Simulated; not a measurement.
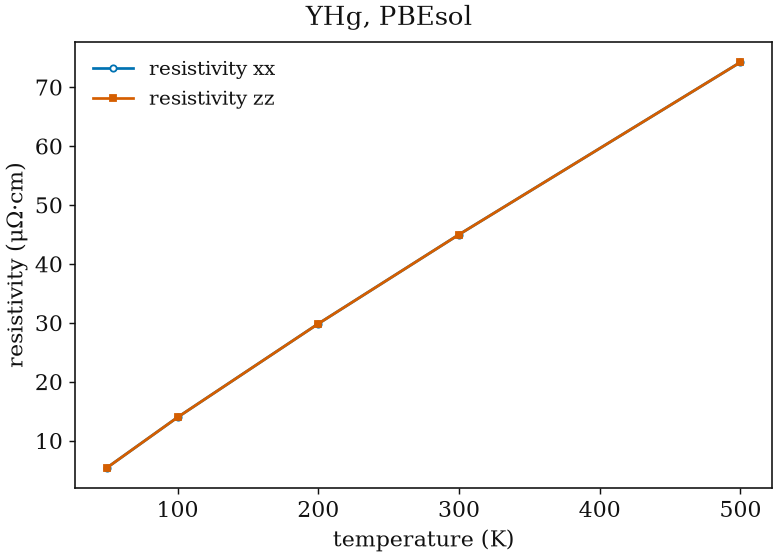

The picture above shows the resistivity xx and resistivity zz against temperature for YHg, space group Pm-3m (No. 221) (cell built by us, not taken from a database).

Structure:
```xyz
2
Lattice="3.6659 0.0000 0.0000 0.0000 3.6659 0.0000 0.0000 0.0000 3.6659" Properties=species:S:1:pos:R:3 pbc="T T T"
Y     0.0000    0.0000    0.0000
Hg    1.8329    1.8329    1.8329
```

How it was computed, with an electronic-structure code: plane-wave density functional theory, PAW datasets, Methfessel-Paxton smearing 0.2 eV: resistivity and Hall coefficient from the Boltzmann equation with scattering by harmonic phonons alone, displaced supercell. Level: PBEsol, no spin polarisation.

- PAW set: soft_2
- wave cutoff: 420 eV
- k mesh: 10×10×10
- supercell: (2, 2, 2)
- fine mesh: 20×20×20

**How does the resistivity xx vary with temperature?**

It rises from 5.4 μΩ·cm at temperature 50 K to 74.3 μΩ·cm at 500 K.

**Read off the course of the resistivity zz.**

It rises from 5.4 μΩ·cm at temperature 50 K to 74.3 μΩ·cm at 500 K.

**What does the calculation give for the transport lambda xx?**

0.769.

Note: no spin-orbit coupling, which matters for these elements; not converged in the fine mesh; small supercell, couplings not converged in it.

The PBEsol phonon run behind this took 25 s (wall time) on 8 threads of Intel Xeon 6975P-C (Granite Rapids), with a peak memory of 2.9 GiB. Command: `dft run input.yaml --threads 8 --pin off --max-ram 15360MiB --backend cpu --events-out ev --progress --plain --runs-dir out`. The host was shared with other jobs. The program was a development build.
